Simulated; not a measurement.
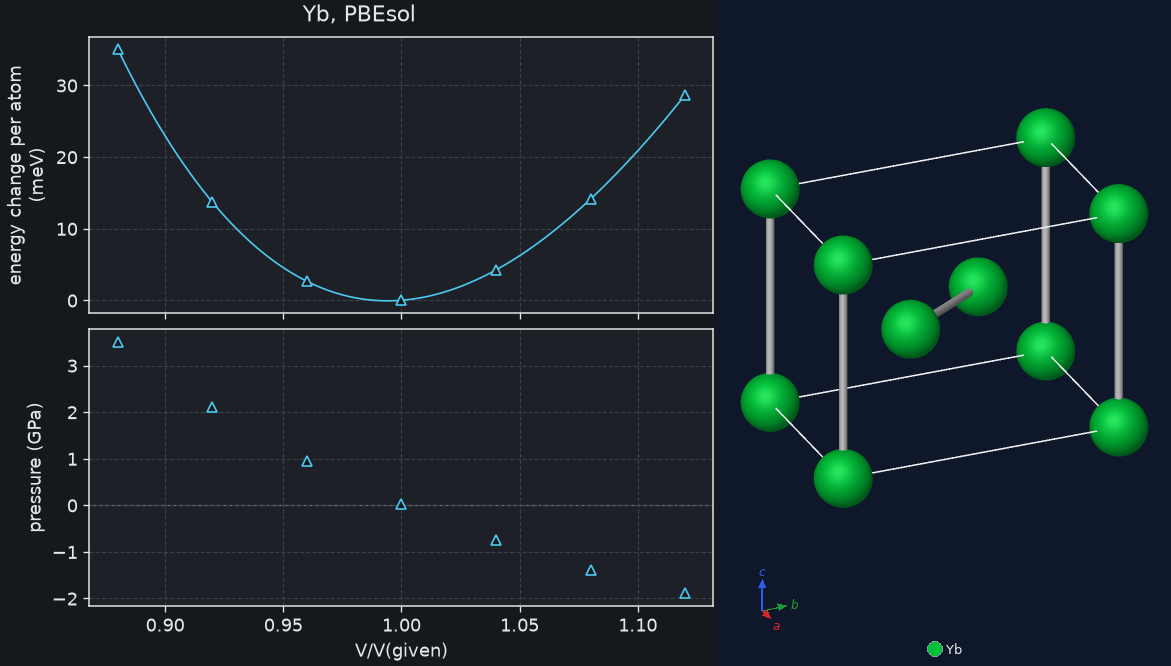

The picture above shows the energy change per atom and pressure against V/V(given) for Yb, space group P6/mmm (No. 191). The conventional cell is drawn beside the plot.

Cell as given: a = 5.723 Å, b = 5.723 Å, c = 3.397 Å, α = 90.00°, β = 90.00°, γ = 120.00°; 3 atoms.

How it was computed, with an electronic-structure code: plane-wave DFT, scalar-relativistic PAW made under PBE with cores redone for the functional, no dispersion; the given relaxed cell is scaled uniformly, energy at zero smearing counts from the unscaled cell, pressure at the given Fermi-Dirac smearing is positive in compression. Level: PBEsol, no spin polarisation.

wave cutoff 420 eV; smearing width 0.1 eV; k mesh 7×7×11.

V(given) is 32.12 Å³/atom; the printed pressures vanish at a volume slightly off the minimum of the energy fit, as a finite basis (Pulay stress) and smearing make them.

**Give the fitted equation-of-state parameters.**

A third-order Birch–Murnaghan fit gives V0 = 31.93 Å³/atom, B0 = 21.9 GPa and B′ = 3.9.

**Read off the course of the pressure.**

It falls from 3.51 GPa at V/V(given) 0.88 to −1.89 GPa at 1.12, and changes sign near 1.00.

Time and hardware: 7 timed runs behind this (PBEsol equation of state; inputs of 3 atoms) took 4.7 to 8.9 s of wall time each (median 5.2 s), on 2 threads (processor not recorded). The program was a development build.
